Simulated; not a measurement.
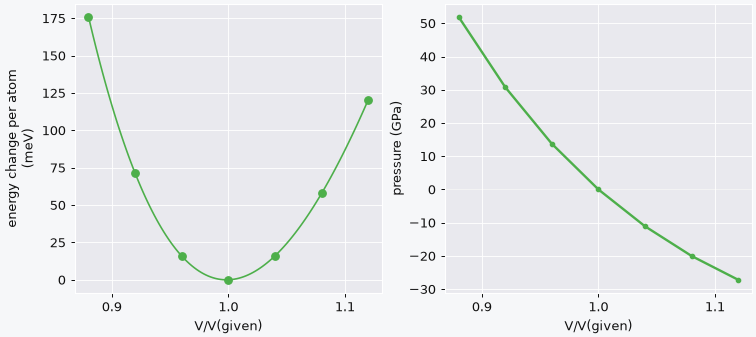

The figure shows the energy change per atom and pressure against V/V(given) for Mn, space group P6_3/mmc (No. 194).

The given structure:
```
Mn
1.0
     2.45351    0.00000    0.00000
    -1.22675    2.12480    0.00000
     0.00000    0.00000    3.96344
Mn
2
Direct
  0.33333 0.66667 0.25000
  0.66667 0.33333 0.75000
```

Computed with an electronic-structure code: plane-wave DFT, scalar-relativistic PAW made under PBE with cores redone for the functional, no dispersion; the given relaxed cell is scaled uniformly, energy at zero smearing counts from the unscaled cell, pressure at the given Fermi-Dirac smearing is positive in compression. Level: PBEsol, no spin polarisation.

wave cutoff 420 eV; smearing width 0.1 eV; k mesh 17×17×9.

V(given) is 10.33 Å³/atom.

**How stiff is the solid, and where is its volume at rest?**

A third-order Birch–Murnaghan fit gives V0 = 10.32 Å³/atom, B0 = 310 GPa and B′ = 4.3.

**Read off the course of the pressure.**

It falls from 51.98 GPa at V/V(given) 0.88 to −27.19 GPa at 1.12, and changes sign near 1.00.

Keep in mind: held non-magnetic: a magnetic state may lie lower.

The computed values:

```json
{"V/V(given)": "0.88", "energy change per atom (meV)": "176", "pressure (GPa)": "51.98"}
{"V/V(given)": "0.92", "energy change per atom (meV)": "71", "pressure (GPa)": "30.82"}
{"V/V(given)": "0.96", "energy change per atom (meV)": "16", "pressure (GPa)": "13.77"}
{"V/V(given)": "1.00", "energy change per atom (meV)": "0", "pressure (GPa)": "0.01"}
{"V/V(given)": "1.04", "energy change per atom (meV)": "16", "pressure (GPa)": "-11.08"}
{"V/V(given)": "1.08", "energy change per atom (meV)": "58", "pressure (GPa)": "-20.02"}
{"V/V(given)": "1.12", "energy change per atom (meV)": "120", "pressure (GPa)": "-27.19"}
```

Run times: 7 timed runs behind this (PBEsol equation of state; inputs of 2 atoms) took 1.4 to 2.2 s of wall time each (median 1.5 s), on 2 threads of Arm Neoverse V2. The hosts were shared, and the program was a development build.
